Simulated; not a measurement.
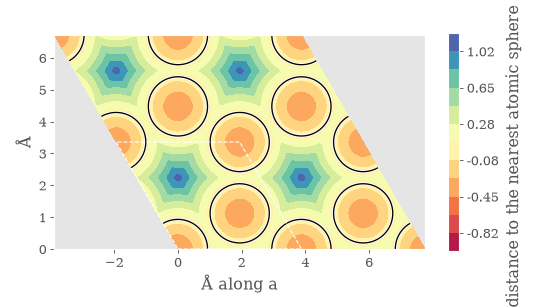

Map of the distance to the nearest atomic sphere in Th3N4 (R-3m, No. 166), computed on the section z = 0.167 (parallel to a and b; the dashed line is one cell). The black line marks the spheres' surfaces; positive values are empty space; unlabelled circles belong to atoms above or below the section.

Atoms are hard spheres with Shannon crystal radii (six-coordinate where tabulated): Th 1.08 Å, N 1.32 Å.

The cell is taken from coordinates from a relaxation at fixed volume with the program, DFT PBE, scalar-relativistic, plane waves, PAW.

```
CELL_PARAMETERS angstrom
3.87617 0.00000 0.00000
-1.93808 3.35686 0.00000
0.00000 0.00000 27.41899
ATOMIC_POSITIONS crystal
Th 0.00000 0.00000 0.00000
Th 0.33333 0.66667 0.88860
Th 0.00000 0.00000 0.77807
N 0.33333 0.66667 0.79919
N 0.00000 0.00000 0.86747
N 0.66667 0.33333 0.71028
N 0.66667 0.33333 0.95639
Th 0.66667 0.33333 0.33333
Th 0.00000 0.00000 0.22193
Th 0.66667 0.33333 0.11140
N 0.00000 0.00000 0.13253
N 0.66667 0.33333 0.20081
N 0.33333 0.66667 0.04361
N 0.33333 0.66667 0.28972
Th 0.33333 0.66667 0.66667
Th 0.66667 0.33333 0.55526
Th 0.33333 0.66667 0.44474
N 0.66667 0.33333 0.46586
N 0.33333 0.66667 0.53414
N 0.00000 0.00000 0.37695
N 0.00000 0.00000 0.62305
```

**Where is the largest hole in this section, and how large is it?**

At 0.333, 0.667, 0.167 (fractional), where the distance reaches 1.11 Å; it is enclosed by 6 N in a distorted octahedral arrangement. It is the largest hole of the crystal.

**How much of the crystal lies outside the spheres?**

About 54 % of the cell's volume, and 58 % of this section's area.

**What can pass through?**

The largest sphere that fits anywhere has a diameter of 2.21 Å; the largest that can travel through the crystal, about 1.3 Å.

Run time: a run of the PBE fixed-volume relaxation behind this (7 atoms in its input) took 28 s of wall time on 4 threads of Arm Neoverse V2. Launch command: `dft run input.yaml --threads 4 --pin off --max-ram 6144MiB --backend cpu --events-out ev --progress --plain --runs-dir out`. The host was shared, so the time is rough. The program was a development build.
